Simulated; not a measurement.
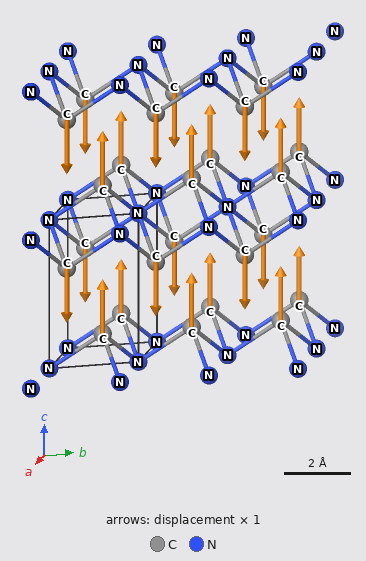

This is a relaxation of crystalline C$_{2}$N (a generated structure, set up in P-3m1) (coarse preliminary run). The starting structure is drawn; orange arrows show the displacements (the part carried along by the change of the cell is left out), at their true length.

The picture is a ball-and-stick view of the cell of the calculation, repeated 2 × 3 × 2 with one cell outlined, seen slightly off an axis.

These are results of an electronic-structure code, DFT PBE, scalar-relativistic, plane waves, PAW, not measurements. Set-up: plane-wave cutoff 420 eV; k-point mesh 6 × 6 × 4; occupations gaussian; smearing width 0.1 eV; no spin polarisation; cell and atoms relaxed; force threshold 0.04 eV/Å; at most 70 steps.

**Which element moves most?**

Carbon: up to 1.70 Å, against 0.00 Å for nitrogen.

**What did the optimiser do to the structure, and how much energy did it gain?**

After 29 accepted moves (34 points after the start) the energy has fallen by 2267 meV per atom. Largest force component: 1.8 eV/Å at the start, under 0.0001 eV/Å at the end. Pressure: −31.86 GPa at the start and 0.06 GPa at the end. The line search rejected the trial step at point 21 of the run, counted from 0. The SCF was repeated 4 times at an unchanged geometry on a basis and grid sized afresh for the cell, which shifted the energy by 33.3 meV per atom at most. The largest moves relative to the cell, 1.70 Å, are those of C atoms. N stays in place. The drawn cell changes as follows: a = b 2.864 → 2.404 Å (−16.1 %), c 4.638 → 6.819 Å (+47.0 %); the volume changes by +3.6 %. Among the contacts that change: C–N 2.020 → 3.681 Å, C–C 2.848 → 1.388 Å. New near contacts form, among them: C–C (2.85 → 1.39 Å). The space group (tolerance 0.01 Å) goes from P-3m1 (No. 164) to P6/mmm (No. 191). The run took 58 s on 1 thread of Intel(R) Xeon(R) Processor @ 2.50GHz (Skylake/Cascade Lake), on a shared host, peak memory 0.31 GiB.
